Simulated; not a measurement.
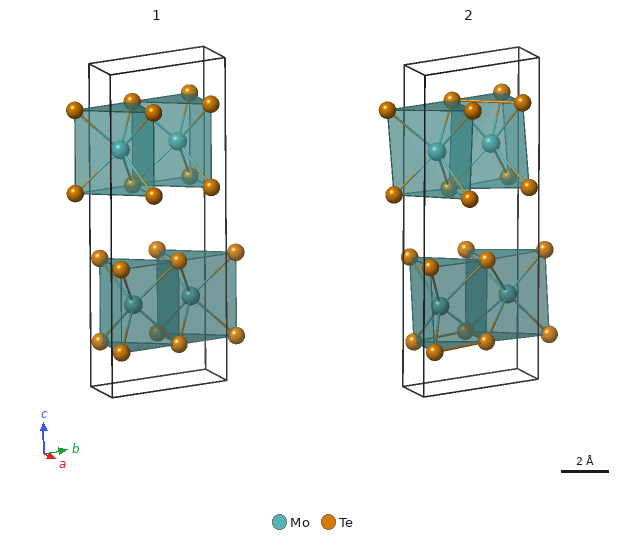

Two geometries of a crystal of Te2Mo (built on the 2H (MoS2) bulk type), drawn at one scale. One is the start of a relaxation, the other its converged end. The picture is a polyhedral view of the cell of the calculation, seen slightly off an axis.

These are results of DFT, PBEsol, plane waves, PAW, not measurements. Settings: plane-wave cutoff 420 eV; k-point mesh 6 × 6 × 2; occupations fermi dirac; smearing width 0.05 eV; no spin polarisation; cell and atoms relaxed; force threshold 0.01 eV/Å; at most 120 steps.

**Which of the two is the end point?**

Structure 1 is the relaxed one. Case: shaken. A Mo atom moves most relative to the cell: 0.28 Å roughly along [2 3 0]. By element the largest moves are Mo 0.28 Å, Te 0.25 Å. Cell: a 3.474 → 3.495 Å (+0.6 %), b 6.989 → 6.988 Å (0.0 %), c 13.964 → 14.004 Å (+0.3 %), α 89.6° → 90.0°, β 89.1° → 90.0°, γ 120.5° → 120.0°. Volume +1.4 %. Among the contacts that change: Mo–Mo 3.052 → 3.494 Å, Te–Te 3.561 → 3.946 Å, Te–Te 3.130 → 3.494 Å, Te–Te 3.833 → 3.494 Å. Among the angles between lasting bonds that change: Te–Mo–Te 120.0° → 136.3°, Te–Mo–Te 120.5° → 136.3°, Mo–Te–Mo 91.0° → 80.4°. The space group (tolerance 0.01 Å) goes from P1 (No. 1) to P6_3/mmc (No. 194). The energy falls by 170 meV per atom in 5 accepted moves (6 points after the start). The largest force component goes from 3.7 to 0.00042 eV/Å. The pressure goes from 1.31 to 0.00 GPa. At 1 point the geometry stayed and the basis and grid were re-selected for the new cell (energy shift of 0.1 meV per atom at most each time). The run took 67 s on 1 × NVIDIA H100 80GB HBM3 with 2 threads of AMD EPYC 7R13 Processor (Zen 3) (shared host), peak memory 1.3 GiB.
